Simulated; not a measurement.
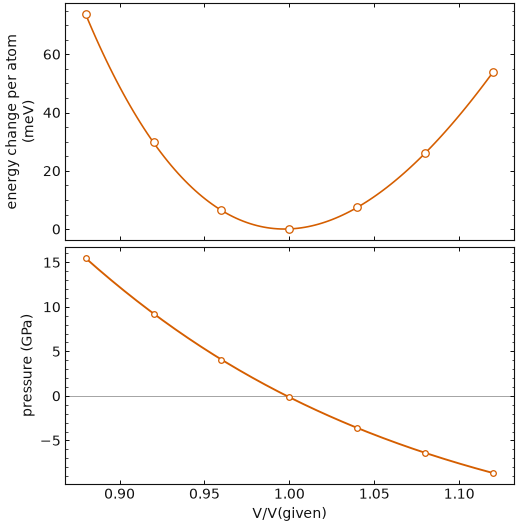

The picture above shows the energy change per atom and pressure against V/V(given) for P, space group P6/mmm (No. 191).

Cell as given: a = 4.456 Å, b = 4.456 Å, c = 2.512 Å, α = 90.00°, β = 90.00°, γ = 120.00°; 3 atoms.

How it was computed, with an electronic-structure code: plane-wave DFT, scalar-relativistic PAW made under PBE with cores redone for the functional, no dispersion; the given relaxed cell is scaled uniformly, energy at zero smearing counts from the unscaled cell, pressure at the given Fermi-Dirac smearing is positive in compression. Level: PBE, no spin polarisation.

```
       setting   value
   wave cutoff  420 eV
smearing width  0.1 eV
        k mesh  9×9×14
```

V(given) is 14.40 Å³/atom.

**How stiff is the solid, and where is its volume at rest?**

A third-order Birch–Murnaghan fit gives V0 = 14.36 Å³/atom, B0 = 96.6 GPa and B′ = 4.1.

**Read off the course of the pressure.**

It falls from 15.48 GPa at V/V(given) 0.88 to −8.67 GPa at 1.12, and changes sign near 1.00.

Cost: 7 timed runs behind this (PBE equation of state; inputs of 3 atoms) took 4.4 to 9.3 s of wall time each (median 8.2 s), on one thread of Intel Xeon Platinum 8259CL (Skylake/Cascade Lake). The hosts were shared with other jobs. The program was a development build.
